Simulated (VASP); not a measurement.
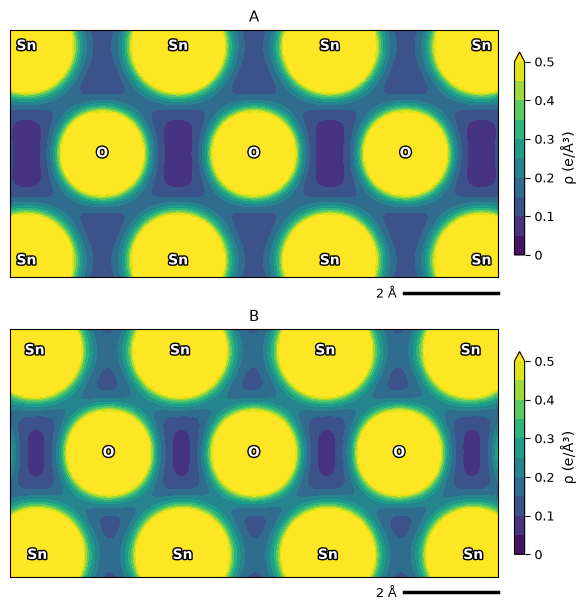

SnO. The valence charge density (pseudo) of two cells that differ in size and shape, on the (011̄) plane of each (indices in the axes of the calculation cell), at one length scale and on one colour scale; one has 14.7 and the other 16.8 Å³ an atom.

Computed with Kohn-Sham DFT of a periodic cell, PBE, VASP PAW PBE potentials, recommended (VASP 6.6.1).

Core electrons are frozen (PAW), and the valence fields are smoothed inside the atomic spheres.

The larger cell:

```
CELL_PARAMETERS angstrom
3.22506 0.00000 0.00000
0.00000 3.22506 0.00000
0.00000 0.00000 3.22506
ATOMIC_POSITIONS crystal
Sn 0.00000 0.00000 0.00000
O 0.50000 0.50000 0.50000
```

The smaller cell: a = 3.090 Å, b = 3.090 Å, c = 3.090 Å, α = 90.51°, β = 90.51°, γ = 90.51°.

Which is the denser cell? Describe the effect of the change.

Answer. Panel B is the smaller cell, by 12 % in volume. From the larger cell to the smaller, the shortest Sn–O contact goes from 2.79 to 2.65 Å, and the density at its midpoint from 0.18 to 0.23 e/Å³; the pressure goes from −7 to 4.5 GPa.

Time and hardware: of two timed runs behind this (PBE single point; inputs of 2 atoms), the shorter took 10 s of wall time and the longer 14 s, on one MPI rank of AMD EPYC 9R45 (Zen 5). Launch command: `mpirun -np 1 vasp_std > vasp.out`. The hosts were shared, so the times are rough.
